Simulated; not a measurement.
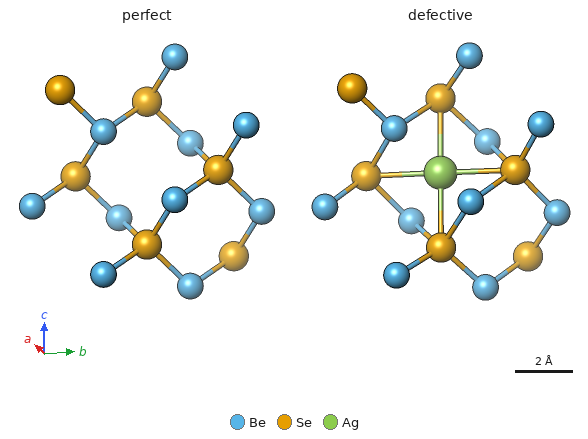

Left: perfect BeSe. Right: the same region with one point defect, after relaxing the atoms in a supercell of 64 sites. Style: ball-and-stick. Shown: the atoms within 4.6 Å of one point, in a slice 4.2 Å thick across the line of sight, from a free direction.

These are results of DFT, PBEsol, PAW, plane waves, not measurements. (plane-wave cutoff 420 eV; k-point mesh 1 × 1 × 1; mesh shifted by (0.25, 0.25, 0.25); no spin polarisation) Fermi-Dirac smearing of 0.01 eV. A uniform background neutralises the charged cell. The axes drawn are those of the host's conventional cell.

**Which defect is it?**

An extra silver atom is put between the host's atoms (an interstitial).

The charge state of the cell is +1.

**How does the lattice respond?**

The Ag atom starts with 4 Be at 2.22 Å, 6 Se at 2.56 to 2.57 Å around its place and ends with 4 Be at 2.37 Å, 6 Se at 2.67 to 2.68 Å. Of the host's atoms, a beryllium atom moves furthest from its site, by 0.16 Å.

Limits of the set-up: the cell is charged, on a uniform background, and energies carry no finite-size correction.

The PBEsol relaxation behind this (65 atoms in its input) needed 4.6 s on one NVIDIA GB200 GPU, with 8 threads of Arm Neoverse V2. Command: `dft run in.yaml --threads 8 --pin off --max-ram 118750MiB --runs-dir r --events-out ev --progress --plain --backend cuda --devices 0, --max-vram 170GiB`. The machine was shared, so the time is rough. The program was a development build.
